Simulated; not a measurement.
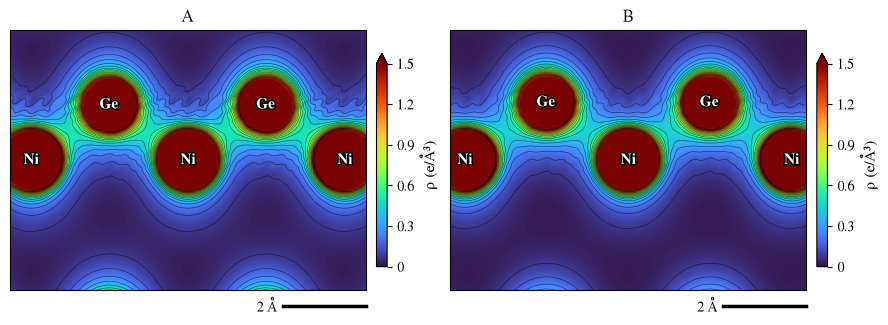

NiGe. The valence electron density of two cells that differ in size, on the (101̄) plane of each (indices in the axes of the calculation cell), at one length scale and on one colour scale: B has 21.9 Å³ an atom and A 19.3.

Space group F-43m; started from the zinc blende prototype, which need not be the ambient phase; the program warned that a starting moment wasn't kept; spin-polarised, but the moments vanished.

Level of theory: DFT r2SCAN, scalar-relativistic, plane waves, PAW.

Core electrons are frozen (PAW), and the valence fields are smoothed inside the atomic spheres.

**What does the compression do to the bonding and the properties?**

From the larger cell to the smaller, the shortest Ni–Ge contact goes from 2.42 to 2.32 Å, and the density at its midpoint from 0.43 to 0.51 e/Å³; the pressure goes from −11 to −4.8 GPa.

Cost: of two timed runs behind this (r2SCAN single point; inputs of 2 atoms), the shorter took 99 s of wall time and the longer 2.4 min, on one thread of Arm Neoverse V1. The hosts were shared with other jobs. The program was a development build.
